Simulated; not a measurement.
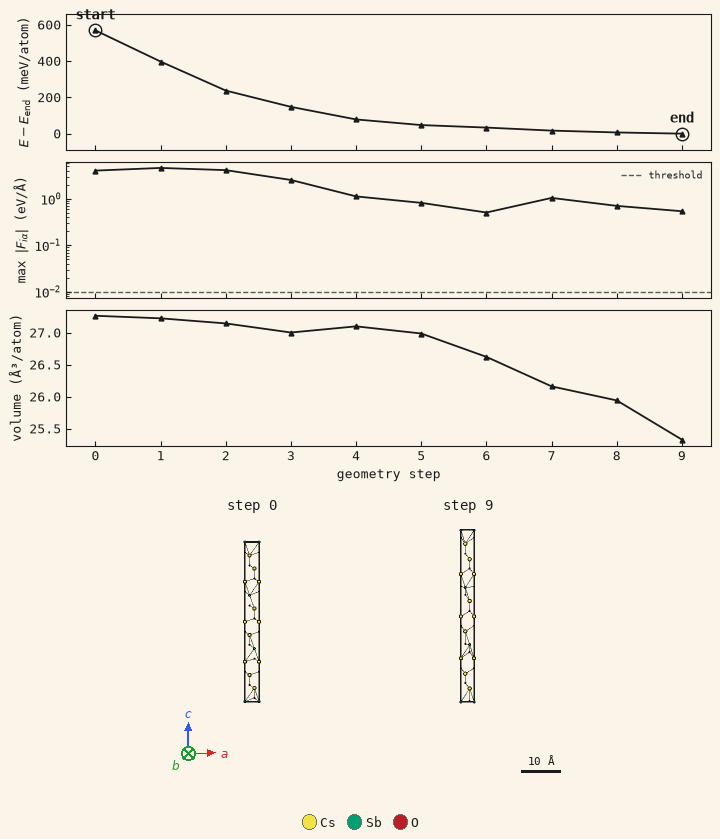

First and last geometry of a relaxation of solid Cs$_{3}$SbO$_{4}$ (built on the Mn3CdTe4-160 type type), with the history of the run. A ball-and-stick model of the conventional cell (3 times the calculation's cell), seen along the b axis. Lengths and directions refer to the drawn axes.

The calculation used DFT, PBEsol, plane waves, PAW. Set-up: plane-wave cutoff 420 eV; k-point mesh 6 × 6 × 6; occupations fermi dirac; smearing width 0.03 eV; no spin polarisation; cell and atoms relaxed; force threshold 0.01 eV/Å; at most 120 steps.

Q: Did the run converge, and what did it change?

A: The run was cut off at its time limit before the relaxation converged, so the last structure is only a point on the way. The largest move relative to the cell is that of an O atom, 0.92 Å along +c. By element the largest moves are O 0.92 Å, Cs 0.38 Å, Sb 0.07 Å. The volume changes by −7.1 %, with a = b 4.268 → 3.965 Å (−7.1 %), c 41.482 → 44.645 Å (+7.6 %). Near-neighbour distances that change, for instance: O–Sb 2.665 → 1.870 Å, Cs–O 2.549 → 3.263 Å, O–Sb 2.649 → 2.300 Å, Cs–O 2.586 → 2.825 Å. New near contacts form: O–Sb (2.66 → 1.87 Å). Among the angles between lasting bonds that change: Cs–O–Cs 111.2° → 89.2°, Cs–O–Cs 110.6° → 94.2°, O–Cs–O 109.8° → 94.2°. The space group stays R3m (No. 160). Over 9 geometry steps the energy falls by 569 meV per atom. The largest force component goes from 4.1 to 0.54 eV/Å. The pressure goes from −0.17 to 0.53 GPa. The run took 5.7 min on 4 threads of Intel(R) Xeon(R) Processor @ 2.50GHz (Skylake/Cascade Lake), with other jobs on the host, peak memory 0.7 GiB.

```
step  E − E(0), meV/atom  largest force component, eV/Å  pressure, GPa  volume, Å³/atom
   0                0.00                         4.0568          -0.17           27.265
   1             -171.57                         4.6298          -0.91           27.225
   2             -331.40                         4.1504          -0.92           27.145
   3             -421.10                         2.5492           1.08           27.003
   4             -490.38                         1.1293          -0.29           27.100
   5             -521.40                         0.8207           0.21           26.988
   6             -535.20                         0.5085          -0.02           26.622
   7             -551.91                         1.0483          -0.22           26.161
   8             -562.07                         0.7066          -0.45           25.941
   9             -568.70                         0.5417           0.53           25.328
```
